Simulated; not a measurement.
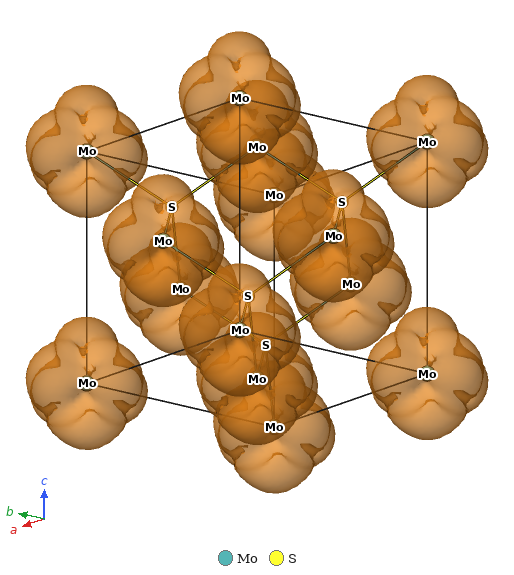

The picture shows: MoS. Isosurface of the spin density (up minus down) at +0.03 e/Å³ (orange), seen at an oblique angle. Sticks mark near contacts.

Space group F-43m; started from the zincblende prototype, which need not be the ambient phase; changed on purpose from its base cell (volume × 1.040); computed pressure about −5 GPa in this cell; spin-polarised.

Computed with an electronic-structure code, DFT r2SCAN, scalar-relativistic, plane waves, PAW.

**Describe the spin distribution.**

The largest spin moments sit on Mo: +0.8 μB (×4) in one cell of 8 atoms: parallel main moments, as they must be, since the calculation's own cell holds one magnetic site. The cell of the calculation (2 atoms) carries 1.2 μB of net spin moment.

The r2SCAN single point behind this (2 atoms in its input) took 18 s on 2 threads of Arm Neoverse V2, with a peak memory of 0.52 GiB. The host was shared with other jobs. The program was a development build.
